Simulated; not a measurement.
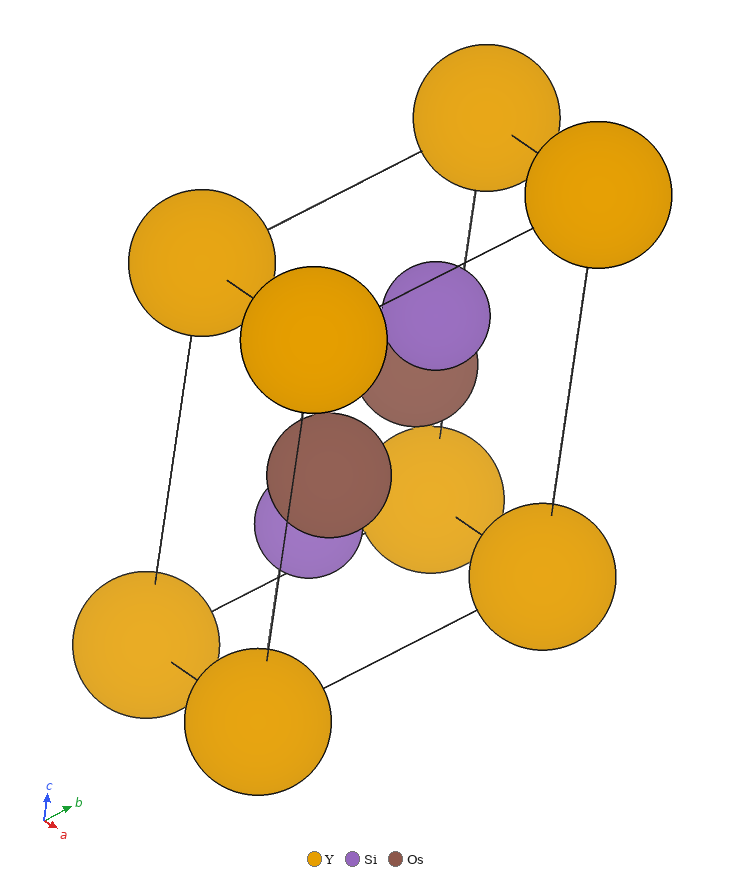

Spheres-only model, viewed slightly off an axis. Lines trace the edges of the simulation cell.

```yaml
crystal:
  lattice:
    - [0.00000, 4.05755, 0.00000]
    - [4.05755, 0.00000, 0.00000]
    - [2.02877, 2.02877, -4.99267]
  atoms:
    - { symbol: Y, position: [0.00000, 0.00000, 0.00000] }
    - { symbol: Si, position: [0.37500, 0.37500, 0.25000] }
    - { symbol: Si, position: [0.62500, 0.62500, 0.75000] }
    - { symbol: Os, position: [0.75000, 0.25000, 0.50000] }
    - { symbol: Os, position: [0.25000, 0.75000, 0.50000] }
```

Setup: DFT, PAW plane waves, r2SCAN; a 500 eV plane-wave basis, a 7×7×7 sampling of the Brillouin zone, cold smearing of 0.081 eV, no spin polarisation.

**Give the Bader charge of each element.**

Y +1.78 e; Si +0.58 e; Os -1.47 e.

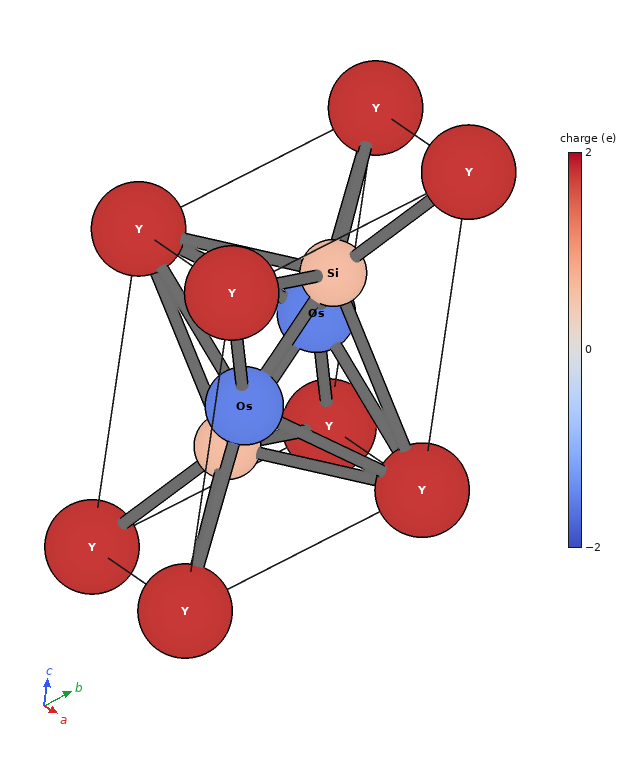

The atoms coloured by those charges.

The model is a generated cell, made by putting these elements into a known structure type (the compound may or may not exist in this form); its atoms and cell weren't optimised. It was run through an electronic-structure code as a DFT input.

The run behind this (5 atoms in its input) needed 51 s of wall time on one thread (processor not recorded). The program was a development build.
